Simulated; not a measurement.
System: SO₂, space group Fm-3m (No. 225) (one of a set of cubic test structures, which need not be the stable phase).

Computed with a development build: equation of state of a cubic crystal from periodic Kohn-Sham density functional theory without spin, third-order Birch-Murnaghan fit to the free energies; pressure corrected for the finite basis. Level: r2SCAN.

- structure type: fluorite
- atoms in cell: 3
- space group number: 225
- lattice centring: face-centred primitive
- k mesh: 12×12×12
- occupation method: Fermi–Dirac
- occupation width: 0.1 eV
- wave cutoff: 1050 eV
- datasets: hand-made PAW
- density tolerance: 1e−09 eV
- bands: 13
- density cutoff ratio: 5
- search for lower states: default
- xc grid level: 2

Predict the energy above the lowest point against volume. The volume takes the values 9.12, 9.42, 9.71, 10.01, 10.31 Å³/atom.

A third-order Birch–Murnaghan fit gives V0 = 9.67 Å³/atom, B0 = 181 GPa and B′ = 4.3. The energy above the lowest point is 19.7 meV/atom at volume 9.12 Å³/atom and 21.0 meV/atom at 10.31 Å³/atom; the lowest computed point is at volume 9.71 Å³/atom (0.0 meV/atom), and no other minimum shows.

| volume (Å³/atom) | energy above the lowest point (meV/atom) |
| --- | --- |
| 9.12 | 19.7 |
| 9.42 | 3.9 |
| 9.71 | 0.0 |
| 10.01 | 6.2 |
| 10.31 | 21.0 |

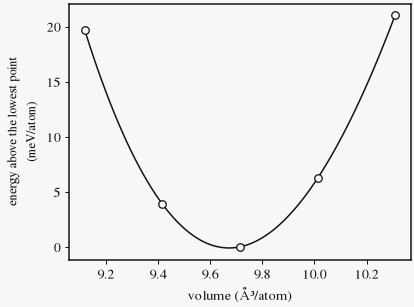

Limits of the calculation: cubic model structure, not the ambient form.
